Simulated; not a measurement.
System: SnPt.

```
Sn Pt
1.0
     3.37785    0.00000    0.00000
     0.00000    3.37785    0.00000
     0.00000    0.00000    3.38453
Sn Pt
1 1
Direct
  0.50000 0.50000 0.50000
  0.00000 0.00000 0.00000
```

Space group Pm-3m; started from the CuAu (L1_0)_123 prototype, which need not be the ambient phase.

Level of theory: DFT PBE, scalar-relativistic, plane waves, PAW.

### Predict the valence pseudo-density and electron localisation function between the atoms.

Sn–Pt (2.93 Å): ρ is about 0.28 e/Å³ halfway; the ELF is about 0.35 at the midpoint (no shared electron pair shows on this line).

### Does the calculation give a band gap?

It has no gap at the Fermi level in this calculation.

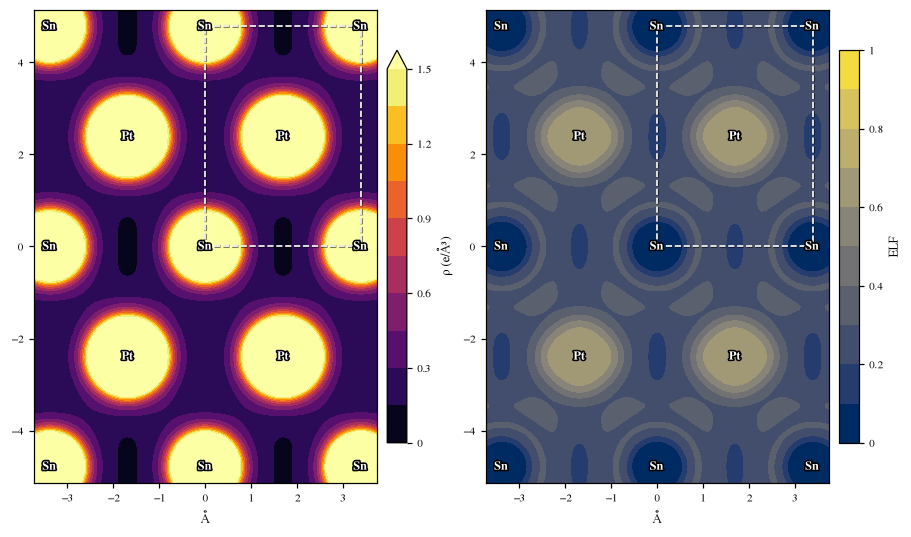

Computed valence pseudo-density and electron localisation function on the (011) plane of the conventional cell, in this order. 

The density is the valence pseudo-density of a PAW calculation; it isn't the true density close to the nuclei.

The PBE cell relaxation behind this (2 atoms in its input) took 1.7 min of wall time on one thread of Arm Neoverse V1, with a peak memory of 0.55 GiB. The host was shared, so the time is rough. The program was a development build.
